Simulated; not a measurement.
System: GdTl₃, space group Pm-3m (No. 221) (cell built by us, not taken from a database).

Starting cell:
```
CELL_PARAMETERS angstrom
4.69000 0.00000 0.00000
0.00000 4.69000 0.00000
0.00000 0.00000 4.69000
ATOMIC_POSITIONS crystal
Gd 0.00000 0.00000 0.00000
Tl 0.00000 0.50000 0.50000
Tl 0.50000 0.50000 0.00000
Tl 0.50000 0.00000 0.50000
```

One of the inputs:
```
crystal:
  lattice:
    - [4.6899983482, 0.0, 0.0]
    - [0.0, 4.6899983482, 0.0]
    - [0.0, 0.0, 4.6899983482]
  atoms:
    - { symbol: Gd, position: [0.0, 0.0, 0.0] }
    - { symbol: Tl, position: [0.0, 0.5, 0.5] }
    - { symbol: Tl, position: [0.5, 0.5, 0.0] }
    - { symbol: Tl, position: [0.5, 0.0, 0.5] }
basis:
  ecutwfc: 420
  ecutrho_ratio: 4
kpoints:
  mp_grid: { grid: [6, 6, 6] }
hamiltonian:
  xc: pbesol
  hubbard: { sites: [{ species: Gd, l: f, u_eff: 6.0 }] }
scf:
  occupations: { method: gaussian, width: 0.05 }
output:
  forces: true
  stress: true
  eigenvalues: true
  populations: true
  hubbard: { sites: [{ species: Gd, l: f }] }
```

Run as:
```bash
dft run input.yaml --threads 4 --pin off --max-ram 9216MiB --backend cpu --events-out ev --progress --plain --runs-dir out
```

Calculation: plane-wave density functional theory, PAW datasets, Gaussian smearing 0.05 eV: magnetic starts at the geometry given; energies counted from the first row's state on a like mesh; signs (u up, d down) over the magnetic atoms in order. Level: PBEsol+U, collinear spin, no spin-orbit coupling. Hubbard U_eff: Gd 6 eV.

PAW set soft_2; wave cutoff 420 eV; k mesh of first row 6×6×6.

Key: 1 = ferromagnetic (signs u); 2 = no spin polarisation; 3 = small parallel starting moments (signs u).

What does the calculation give for the energy relative to the first start of each magnetic start?

Among these starts the lowest are no. 1 and no. 3, which are equal within what the calculation resolves; no. 2 is 2227 meV/atom higher. In rising order: no. 1 (0), no. 3 (0), no. 2 (2227), in meV/atom. The largest moment, in μB, is 7.168 for no. 1, 0.000 for no. 2 and 7.168 for no. 3. The pressure, in GPa, is 0.19 for no. 1, 3.18 for no. 2 and 0.19 for no. 3.

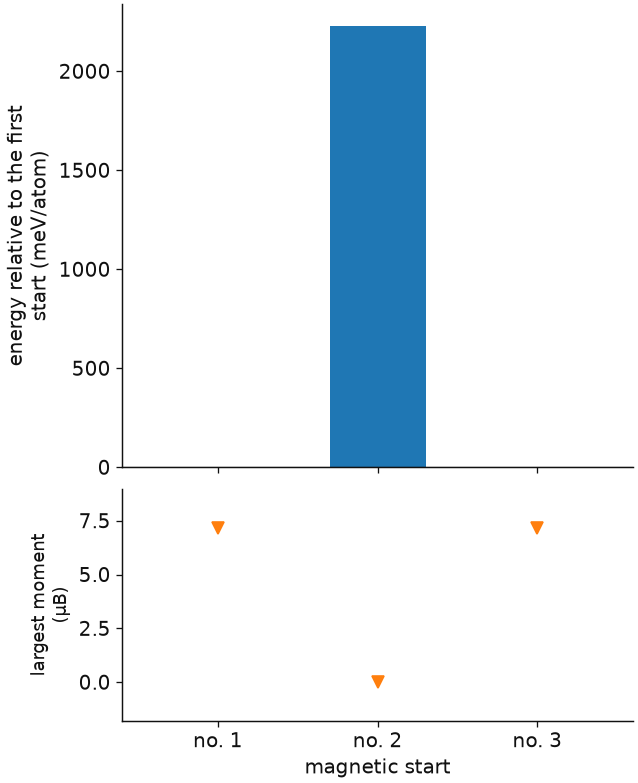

Timing: 3 of the runs behind this (PBEsol+U single point; inputs of 4 atoms) took 5.7 to 8.7 s of wall time each, on 4 threads of Arm Neoverse N1. The hosts were shared with other jobs. The program was a development build.
